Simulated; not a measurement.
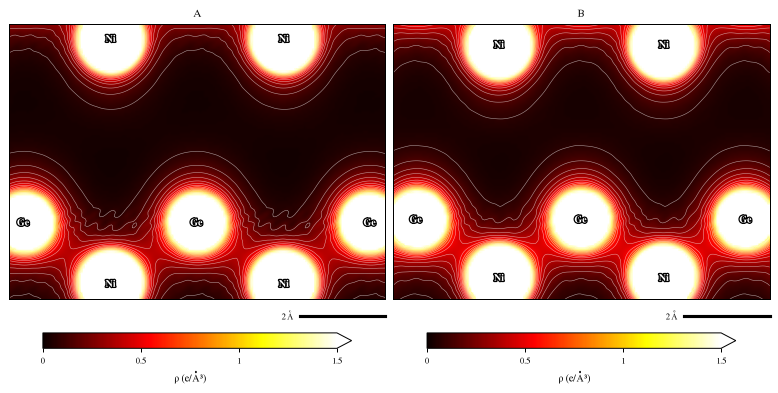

NiGe. The valence electron density of two cells that differ in size, on the (101̄) plane of each (indices in the axes of the calculation cell), at one length scale and on one colour scale: A has 23.4 Å³ an atom and B 20.2.

Space group F-43m; started from the zinc blende prototype, which need not be the ambient phase; the program warned that a starting moment wasn't kept; spin-polarised, but the moments vanished.

Level of theory: DFT PBEsol, scalar-relativistic, plane waves, PAW.

What changes from the larger cell to the smaller?

From the larger cell to the smaller, the shortest Ni–Ge contact goes from 2.48 to 2.36 Å, and the density at its midpoint from 0.39 to 0.47 e/Å³; the pressure goes from −14 to −8 GPa.

Run times: of two timed runs behind this (PBEsol single point; inputs of 2 atoms), the shorter took 49 s of wall time and the longer 56 s, on one thread of Arm Neoverse V1. The hosts were shared, and the program was a development build.
